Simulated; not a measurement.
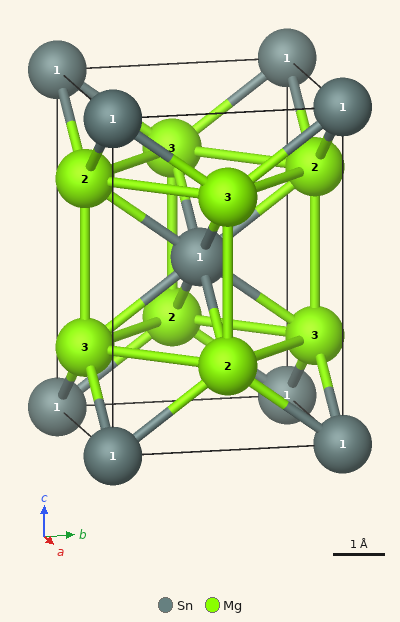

The structure (ball-and-stick view of the cell 2 times as large as that of the calculation, set on its symmetry axes, seen slightly off an axis; atoms are numbered from 1 in the order of the input). An atom can appear more than once, as a periodic image.

# Run report: Mg2Sn, single-point calculation

The run: single-point calculation of Mg2Sn (3 atoms in the cell). Method and program: DFT, r2SCAN with spin-orbit coupling, plane waves, PAW.

The structure was built on a prototype by a generator. The geometry comes from this level: r2SCAN (a point of a series of strains). It belongs to a series of runs on one base structure; here: epitaxial_xy strain -2.0%. Figures and captions count atoms from 1; the log counts them from 0 in places.

## Log
```
scf.n_extra_bands = 8 over 34 filled bands (N_el = 34.0): the run solves 42 bands
Engine: dft, x86_64-unknown-linux-gnu
Pseudopotentials: kind: paw_fr
Pseudopotential: Sn, paw_fr, valence charge 14, recommended cutoff 500 eV (meta_gga), Sn.paw#standard-fr
Pseudopotential: Mg, paw_fr, valence charge 10, recommended cutoff 500 eV (meta_gga), Mg.paw#standard-fr
Functional definition: r2SCAN
  parameter k0 = 0.174
  parameter k1 = 0.065
  parameter a1 = 4.9479
  exchange = r2scan_x(k0 = k0, k1 = k1, a1 = a1)
  correlation = r2scan_c
non-collinear run that drives no moment, with spin-orbit: no starting moment large enough to seed its density (crystal.atoms[].spin), no starting occupations that ask for one, no magnetisation constraint and no magnetic field, so the semilocal B_xc is pinned to zero
Crystal: 3 atoms, lattice volume = 75.056 Å³
Basis set: ecut = 500 eV, 1909 PW (Γ), exchange–correlation on 144×144×144 points (64 copies of the dense FFT grid, shifted against one another)
Bands: 42, of which v1, the nominal top of the filled ones, is band 34 counted from 1 (33 counted from 0)
Symmetry: 16 space group operations + 16 with time reversal
Magnetic group: BNS 139.532 (UNI 1192), of the structure as read, at distance tolerance 4.2e-5 Å
k-points: 30 of 216
Projection manifold: j_resolved (fully-relativistic pseudo-atomic orbitals)
Non-local potential: Sn, projectors of the file, l = 0: 2, l = 1: 4, l = 2: 4, l = 3: 4
Non-local potential: Mg, projectors of the file, l = 0: 3, l = 1: 4, l = 2: 2
PAW form: soft (Blöchl's): semilocal exchange-correlation on the pseudo side does not see the compensation charge
PAW frozen core: Sn, regenerated for the run's functional (the file was generated under x = pbe(κ = 0.804, μ = 0.2195149727645171), c = pbe(β = 0.06672455060314922))
PAW frozen core: Mg, regenerated for the run's functional (the file was generated under x = pbe(κ = 0.804, μ = 0.2195149727645171), c = pbe(β = 0.06672455060314922))
PAW one-centre angular grid: Sn, 590 points (default); XC on 273 of its mesh's 2787 points in the sphere
PAW one-centre angular grid: Mg, 302 points (default); XC on 397 of its mesh's 2593 points in the sphere
Initial density: superposition of atomic densities (chi_scale 0.1, normalization cell, long waves kept (reshape's long-wave potential 0.00 eV rms))
Initial wavefunctions: pseudopotential atomic-orbital guess
Functional: x = r2scan, c = r2scan; τ floored in thin density (d = 2e-4 eV/Å³)
iter 1 solved again at ethr=1.57e-3 eV; its pass at ethr=3.10e-3 eV (dr2=5.34e-1 eV) is discarded
SCF iter   1: F=—  HF=-9881.641931 eV  |F-HF|=—  |Δ(HF+E_count)|=         —  Δρ=3.16e-2  dr2=5.30e-1  dr2_τ=1.96e-3  dr2_m=0.00e0 (ungated)  ethr=1.57e-3  |M|=0.00e0 ∫|m|=0.00e0 μB  |m|>n=0.0e0 m-floor=0.0e0 τ_xc=0.0e0  β_m=0.30  ⟨swp⟩=1.1  Hψ=4131  notcnv=0
preconditioner: auto → none  [insulator: Δε(μ)=0.230 eV  Ē_g=7.408 eV  σ=0.020 eV  W_gap=0.99  n_scr=14 (ndim 8)  ℏωp=12.1 eV  f_vac=0.003  D(μ)=0.00/eV (n_scr^D=0)  ε∞_Penn≈3.7]
SCF iter   2: F=—  HF=-9881.727117 eV  |F-HF|=—  |Δ(HF+E_count)|=   8.52e-2  Δρ=2.03e-2  dr2=2.20e-1  dr2_τ=1.26e-3  dr2_m=0.00e0 (ungated)  ethr=1.56e-3  |M|=0.00e0 ∫|m|=0.00e0 μB  |m|>n=0.0e0 m-floor=0.0e0 τ_xc=0.0e0  β_m=0.53  ⟨swp⟩=3.0  Hψ=1019  notcnv=0
SCF iter   3: F=—  HF=-9881.834303 eV  |F-HF|=—  |Δ(HF+E_count)|=   1.07e-1  Δρ=4.10e-3  dr2=8.60e-3  dr2_τ=7.40e-5  dr2_m=0.00e0 (ungated)  ethr=6.48e-4  |M|=0.00e0 ∫|m|=0.00e0 μB  |m|>n=0.0e0 m-floor=0.0e0 τ_xc=0.0e0  β_m=0.60  ⟨swp⟩=3.3  Hψ=1198  notcnv=0
SCF iter   4: F=—  HF=-9881.843001 eV  |F-HF|=—  |Δ(HF+E_count)|=   8.70e-3  Δρ=6.36e-4  dr2=1.45e-4  dr2_τ=4.65e-7  dr2_m=0.00e0 (ungated)  ethr=2.53e-5  |M|=0.00e0 ∫|m|=0.00e0 μB  |m|>n=0.0e0 m-floor=0.0e0 τ_xc=0.0e0  β_m=0.69  ⟨swp⟩=3.0  Hψ=913  notcnv=0
SCF iter   5: F=—  HF=-9881.842872 eV  |F-HF|=—  |Δ(HF+E_count)|=   1.28e-4  Δρ=6.22e-5  dr2=1.77e-6  dr2_τ=4.48e-8  dr2_m=0.00e0 (ungated)  ethr=4.25e-7  |M|=0.00e0 ∫|m|=0.00e0 μB  |m|>n=0.0e0 m-floor=0.0e0 τ_xc=0.0e0  β_m=0.71  ⟨swp⟩=2.0  Hψ=904  notcnv=0
SCF iter   6: F=—  HF=-9881.843098 eV  |F-HF|=—  |Δ(HF+E_count)|=   2.26e-4  Δρ=1.35e-5  dr2=7.07e-8  dr2_τ=4.59e-10  dr2_m=0.00e0 (ungated)  ethr=2.94e-10  |M|=0.00e0 ∫|m|=0.00e0 μB  |m|>n=0.0e0 m-floor=0.0e0 τ_xc=0.0e0  β_m=0.81  ⟨swp⟩=12.4  Hψ=5442  notcnv=0
SCF iter   7: F=-9881.843098 eV  HF=-9881.843098 eV  |F-HF|=3.41e-9  |Δ(HF+E_count)|=   2.38e-7  Δρ=1.39e-6  dr2=1.04e-9  dr2_τ=5.63e-12  dr2_m=0.00e0 (ungated)  ethr=2.08e-10  |M|=0.00e0 ∫|m|=0.00e0 μB  |m|>n=0.0e0 m-floor=0.0e0 τ_xc=0.0e0  ⟨swp⟩=6.1  Hψ=3595  notcnv=0
SCF 1 converged in 7 iterations: F = -9881.843098 eV  dr2 = 1.04e-9
  greatest PAW one-centre occupation: 1.000 electrons in one spin orbital (limit 2), on the Mg atom at site 2 (counted from 0), in its partial waves of l = 0
```

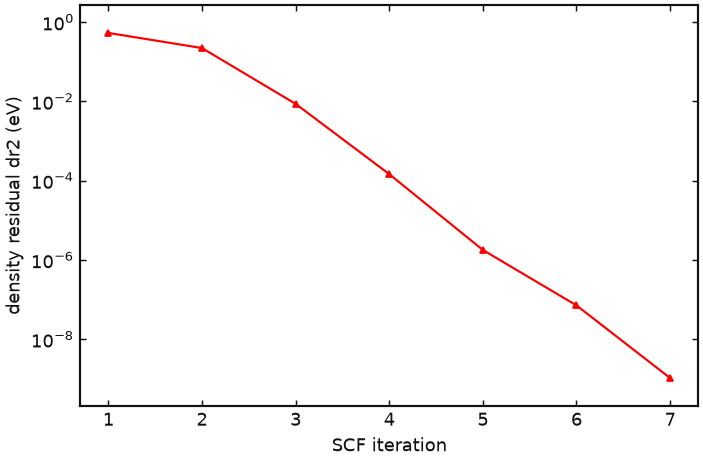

Convergence of the self-consistent field: density residual dr2 against the SCF iteration. The residual falls at every step.

```
NSCF: frozen V_eff on 7 k-points
SCF converged after 7 iterations
Magnetization: |M| = 0.0000 μB,  M = (+0.0000, +0.0000, +0.0000) μB
Absolute magnetization: 0.0000 μB (∫|m|)
  site 0: m = (+0.0000, +0.0000, +0.0000) μB, |m| = 0.0000 μB  (R = 1.20 Å)
  site 1: m = (+0.0000, +0.0000, +0.0000) μB, |m| = 0.0000 μB  (R = 1.20 Å)
  site 2: m = (+0.0000, +0.0000, +0.0000) μB, |m| = 0.0000 μB  (R = 1.20 Å)
Free energy (F): -9881.843098 eV
Harris-Foulkes:  -9881.843098 eV  (|F-HF|=3.41e-9)
Internal energy: -9881.842724 eV  (E = F + TS)
E sigma→0 (E₀):  -9881.842911 eV
Entropy (-TS):   -0.000374 eV (-0.125 meV/atom)
Fermi energy:    7.373755 eV
--- Per-component energies (eV) ---
  E_band       = -853.906847
  E_kinetic    = 339.222540
  E_local      = -4351.284820  (includes V_loc(G=0)·N_el)
  E_nonlocal   = 159.193955
  E_hartree    = 1812.740759
  E_xc         = -428.867134
  E_vxc        = -183.135349  (∫ρ·V_xc dr)
  E_paw        = -4743.987329  (= ΣΔE_a)
  E_vpaw       = -455.190901  (= ΣTr[D̂ρ^β])
  E_aug_tail   = -0.000003  (compensation charges beyond the density's cutoff)
  E_vtau       = 11.806056  (kinetic-family band-sum trace: ∫τ·v_τ [+ j·A + Jᵃ·Aᵃ] dr)
  E_ewald      = -2669.552925
  E_core_change = 0.692233  (= ΣΔE_core)
  E_smearing   = -0.000374  (= −TS)
  E_closure    = -0.000000  (closes the sum)
  Σ components = -9881.843098   (vs F -9881.843098, Δ=0.00e0)
--- Forces (eV/Å), atoms counted from 1 ---
  atom   1  Sn     0.00000000     0.00000000     0.00000000
  atom   2  Mg     0.00000000     0.00000000     0.00000000
  atom   3  Mg     0.00000000    -0.00000000     0.00000000
  max |Σ_I F_I| component: 6.94e-18 eV/Å
--- Stress (GPa, compression-positive) ---
        2.049759       0.000000       0.000000
        0.000000       2.049759      -0.000000
        0.000000       0.000000       0.073998
  P = ⅓ Tr σ = 1.3912 GPa (13.912 kbar)
--- Band table (eV; the first three rows and the last of 30) ---
  k-point 0: bands = ["-72.2375", "-72.2375", "-72.2360", "-72.2360", "-37.5344", "-37.5344", "-37.5259", "-37.5259", "-37.2467", "-37.2467", "-37.2432", "-37.2432", "-37.2367", "-37.2367", "-37.2359", "-37.2359", "-14.8770", "-14.8770", "-14.8706", "-14.8706", "-13.8574", "-13.8574", "-13.8311", "-13.8311", "-13.8234", "-13.8234", "-2.3904", "-2.3904", "6.8797", "6.8797", "7.3459", "7.3459", "7.4385", "7.4385", "9.4121", "9.4121", "9.6223", "9.6223", "9.6278", "9.6278", "9.8205", "9.8205"]
  k-point 1: bands = ["-72.2374", "-72.2374", "-72.2361", "-72.2361", "-37.5338", "-37.5338", "-37.5265", "-37.5265", "-37.2461", "-37.2461", "-37.2428", "-37.2428", "-37.2374", "-37.2374", "-37.2364", "-37.2364", "-14.8765", "-14.8765", "-14.8701", "-14.8701", "-13.8566", "-13.8566", "-13.8307", "-13.8307", "-13.8229", "-13.8229", "-2.1468", "-2.1468", "5.3443", "5.3443", "6.7570", "6.7570", "7.0709", "7.0709", "9.1375", "9.1375", "10.1069", "10.1069", "10.1812", "10.1812", "11.3475", "11.3475"]
  k-point 2: bands = ["-72.2371", "-72.2371", "-72.2364", "-72.2364", "-37.5323", "-37.5323", "-37.5281", "-37.5281", "-37.2443", "-37.2443", "-37.2415", "-37.2415", "-37.2393", "-37.2393", "-37.2378", "-37.2378", "-14.8756", "-14.8756", "-14.8690", "-14.8690", "-13.8549", "-13.8549", "-13.8302", "-13.8302", "-13.8216", "-13.8216", "-1.5000", "-1.5000", "3.1987", "3.1987", "6.3200", "6.3200", "6.6610", "6.6610", "8.6245", "8.6245", "9.9507", "9.9507", "10.0834", "10.0834", "12.1627", "12.1627"]
  k-point 29: bands = ["-72.2372", "-72.2372", "-72.2364", "-72.2364", "-37.5324", "-37.5324", "-37.5283", "-37.5283", "-37.2474", "-37.2474", "-37.2412", "-37.2412", "-37.2380", "-37.2380", "-37.2361", "-37.2361", "-14.8732", "-14.8732", "-14.8695", "-14.8695", "-13.8530", "-13.8530", "-13.8292", "-13.8292", "-13.8210", "-13.8210", "-0.4933", "-0.4933", "2.2675", "2.2675", "4.9984", "4.9984", "5.1890", "5.1890", "7.7008", "7.7008", "7.7248", "7.7248", "15.1819", "15.1819", "15.2463", "15.2463"]
```

## File v_z.tsv
```
# z_ang	v_es[eV]	v_tot[eV]	b_x[eV]	b_y[eV]	b_z[eV]
# format = dft-planar-average/11
# xc	r2scan
# density_cutoff_ev	2000
# datasets	Sn=:simpson_from_first_knot:soft:shift=0	Mg=:simpson_from_first_knot:soft:shift=0
# lattice	0.000000000	3.312336576	3.420484938
# lattice	3.312336576	0.000000000	3.420484938
# lattice	3.312336576	3.312336576	0.000000000
# sites	3
# site	50	0.000000000	0.000000000	0.000000000
# site	12	1.656168288	1.656168288	1.710242469
# site	12	4.968504865	4.968504865	5.130727407
0.000000	5.304510e0	-6.831396e0	0.000000e0	0.000000e0	0.000000e0
0.130121	5.136556e0	-6.915768e0	0.000000e0	0.000000e0	0.000000e0
0.260242	4.640677e0	-7.141365e0	0.000000e0	0.000000e0	0.000000e0
0.390363	3.865668e0	-7.543328e0	0.000000e0	0.000000e0	0.000000e0
0.520483	2.927121e0	-8.090969e0	0.000000e0	0.000000e0	0.000000e0
0.650604	2.001098e0	-8.624179e0	0.000000e0	0.000000e0	0.000000e0
0.780725	1.287941e0	-8.969992e0	0.000000e0	0.000000e0	0.000000e0
0.910846	9.463079e-1	-8.918399e0	0.000000e0	0.000000e0	0.000000e0
1.040967	1.036048e0	-8.465291e0	0.000000e0	0.000000e0	0.000000e0
1.171088	1.504449e0	-7.693385e0	0.000000e0	0.000000e0	0.000000e0
1.301209	2.235679e0	-6.630296e0	0.000000e0	0.000000e0	0.000000e0
1.431330	3.130677e0	-5.395539e0	0.000000e0	0.000000e0	0.000000e0
1.561450	4.132505e0	-4.020496e0	0.000000e0	0.000000e0	0.000000e0
1.691571	5.150754e0	-2.600620e0	0.000000e0	0.000000e0	0.000000e0
1.821692	6.055259e0	-1.329524e0	0.000000e0	0.000000e0	0.000000e0
1.951813	6.745805e0	-3.509737e-1	0.000000e0	0.000000e0	0.000000e0
2.081934	7.187801e0	2.252349e-1	0.000000e0	0.000000e0	0.000000e0
2.212055	7.411363e0	5.516956e-1	0.000000e0	0.000000e0	0.000000e0
2.342176	7.475116e0	6.961341e-1	0.000000e0	0.000000e0	0.000000e0
2.472297	7.411363e0	5.516956e-1	0.000000e0	0.000000e0	0.000000e0
2.602417	7.187801e0	2.252349e-1	0.000000e0	0.000000e0	0.000000e0
2.732538	6.745805e0	-3.509737e-1	0.000000e0	0.000000e0	0.000000e0
2.862659	6.055259e0	-1.329524e0	0.000000e0	0.000000e0	0.000000e0
2.992780	5.150754e0	-2.600620e0	0.000000e0	0.000000e0	0.000000e0
3.122901	4.132505e0	-4.020496e0	0.000000e0	0.000000e0	0.000000e0
3.253022	3.130677e0	-5.395539e0	0.000000e0	0.000000e0	0.000000e0
3.383143	2.235679e0	-6.630296e0	0.000000e0	0.000000e0	0.000000e0
3.513263	1.504449e0	-7.693385e0	0.000000e0	0.000000e0	0.000000e0
3.643384	1.036048e0	-8.465291e0	0.000000e0	0.000000e0	0.000000e0
3.773505	9.463079e-1	-8.918399e0	0.000000e0	0.000000e0	0.000000e0
3.903626	1.287941e0	-8.969992e0	0.000000e0	0.000000e0	0.000000e0
4.033747	2.001098e0	-8.624179e0	0.000000e0	0.000000e0	0.000000e0
4.163868	2.927121e0	-8.090969e0	0.000000e0	0.000000e0	0.000000e0
4.293989	3.865668e0	-7.543328e0	0.000000e0	0.000000e0	0.000000e0
4.424110	4.640677e0	-7.141365e0	0.000000e0	0.000000e0	0.000000e0
4.554230	5.136556e0	-6.915768e0	0.000000e0	0.000000e0	0.000000e0
```

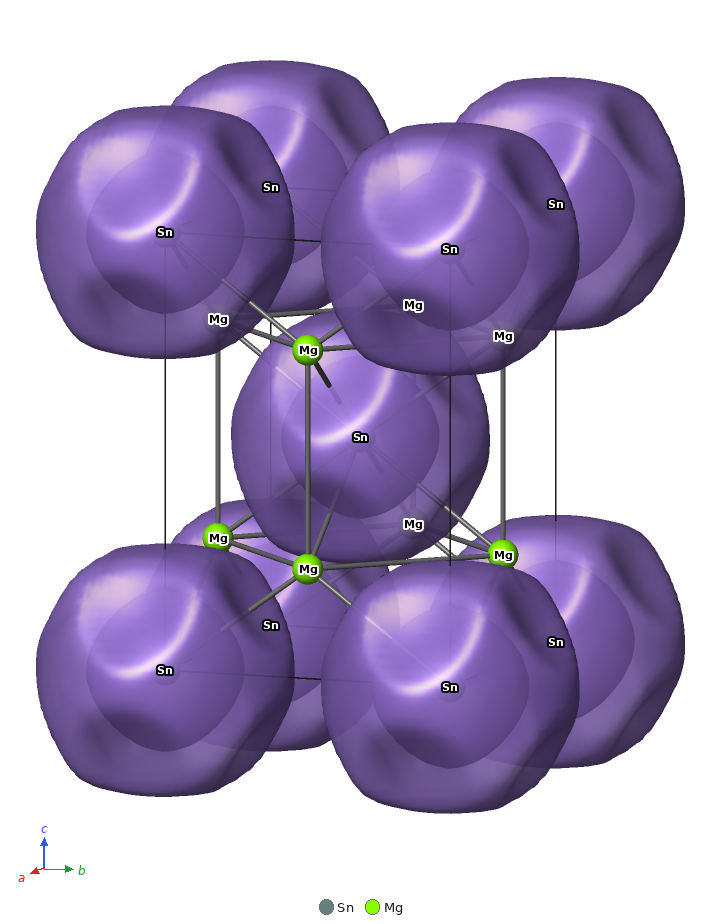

Isosurface of the electron localisation function at 0.45 (purple), seen slightly off an axis. Only the valence region is drawn (cores and ρ < 0.01 e/Å³ removed). Sticks mark near contacts. The outline is the cell set on symmetry axes. Values along some short contacts: Mg–Sn (2.90 Å): the ELF is about 0.70 at the midpoint. Mg–Mg (3.31 Å): the ELF is about 0.40 at the midpoint. The plotted fields are those of the smooth pseudo-waves, so they aren't physical inside the PAW spheres.

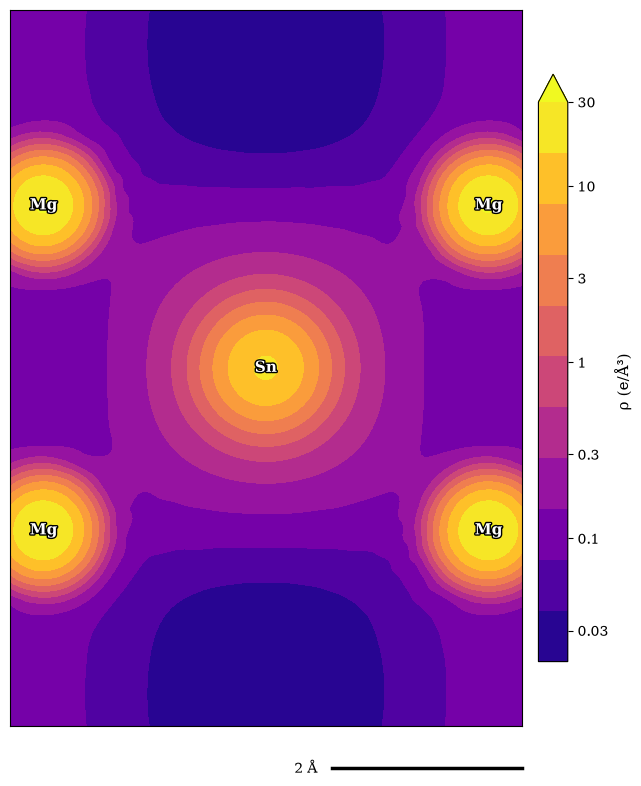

Valence electron density on the (100) plane of the conventional cell. Atoms in the plane: Sn and Mg. Mg–Sn (2.90 Å): the density is about 0.22 e/Å³ at the midpoint. Mg–Mg (3.42 Å): ρ at the midpoint is about 0.09 e/Å³. Away from the nuclei the density in this plane falls to 0.01 e/Å³ at its lowest.

This output came from the following input.

## Input file
```yaml
crystal:
  lattice:
    - [0.0, 3.3123365764, 3.4204849377]
    - [3.3123365764, 0.0, 3.4204849377]
    - [3.3123365764, 3.3123365764, 0.0]
  atoms:
    - { symbol: Sn, position: [0.0, 0.0, 0.0] }
    - { symbol: Mg, position: [0.25, 0.25, 0.25] }
    - { symbol: Mg, position: [0.75, 0.75, 0.75] }
kpoints:
  mp_grid: { grid: [6, 6, 6] }
  band_path:
    path:
      - [0.0, 0.0, 0.0]
      - [0.5, 0.0, 0.5]
      - [0.625, 0.25, 0.625]
      - [0.375, 0.375, 0.75]
      - [0.5, 0.5, 0.5]
      - [0.5, 0.25, 0.75]
      - [0.0, 0.5, 0.5]
    npoints: 1
hamiltonian:
  xc: r2scan
scf:
  occupations: { method: fermi_dirac, width: 0.02 }
  n_extra_bands: 8
magnetization:
  noncollinear: true
  spin_orbit: true
output:
  forces: true
  stress: true
  eigenvalues: true
  write_density: true
  write_potential: true
  elf: true
  volumetric_format: npy
```

## Summary

```tsv
quantity	value
outcome	converged
space group (tolerance 0.01 Å)	I4/mmm (139)
electrons treated	34
free energy	−9881.8431 eV
Fermi energy	7.374 eV
band gap	none (metallic)
net moment of the cell	0.00 μB
integrated absolute moment	0.00 μB
pressure	1.39 GPa
largest force (length of the vector)	under 0.001 eV/Å
hardware	1 × NVIDIA H100 80GB HBM3, 2 threads of AMD EPYC (Zen 3), 288 GiB of memory available, shared host
wall time	7.7 s (CPU time 13 s)
peak memory	1.5 GiB
```
